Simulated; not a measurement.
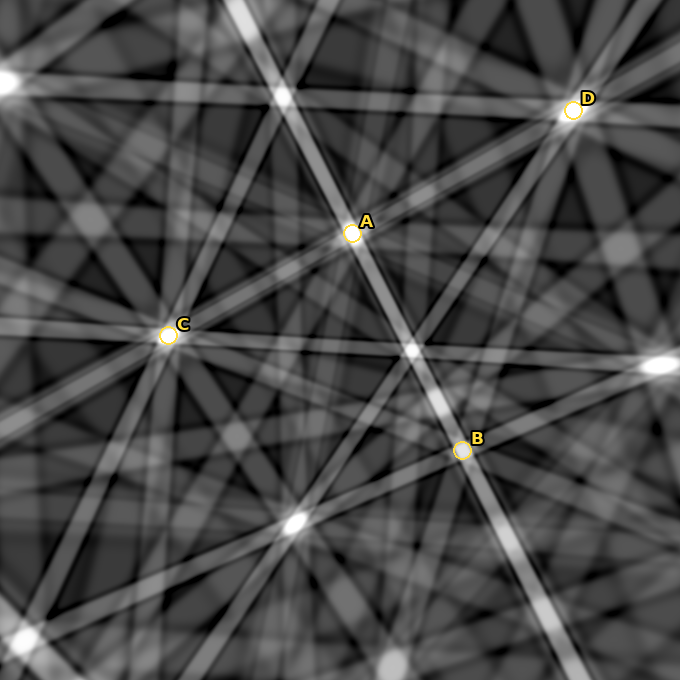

Simulated Kikuchi (electron backscatter) pattern at 20 kV: kinematic bands of width 2θ(Bragg) in gnomonic projection, seen from the camera side; the frame spans ±42° from its centre. Crystal: Sc, space group P6/mmm (No. 191), a = 5.20 Å, c = 3.16 Å (hexagonal axes). Structure: the input geometry of an electronic-structure calculation (not necessarily at equilibrium); the starting structure was generated, so it need not be a known form of this composition.

```
Sc
1.0
     5.20400    0.00000    0.00000
    -2.60200    4.50679    0.00000
     0.00000    0.00000    3.16282
Sc
3
Cartesian
  0.0000 0.0000 0.0000
  0.0000 3.0045 1.5814
  2.6020 1.5023 1.5814
```

Pole A is [210] and pole B is [212].

Index the poles C and D.

Answer. C is [110], 30.0° from A and 44.9° from B. D is [100], 30.0° from A and 44.9° from B.

Which band joins A and B, and how wide is it?

Answer. It comes from the planes common to both zones. The strongest order is 1 -2 0 with d = 2.602 Å, so the band is 2θ = 1.9° wide (λ = 0.0859 Å). Other orders of the same planes (2 -4 0) lie on the same centre line with other widths.

A run of the calculation behind this (3 atoms in its input) took 31 s (wall time) on 2 threads of Intel Xeon Platinum 8375C (Ice Lake), with a peak memory of 0.74 GiB. Command: `dft run input.yaml --threads 2 --pin off --max-ram 6144MiB --backend cpu --events-out ev --progress --plain --runs-dir out`. The host was shared with other jobs. The program was a development build.
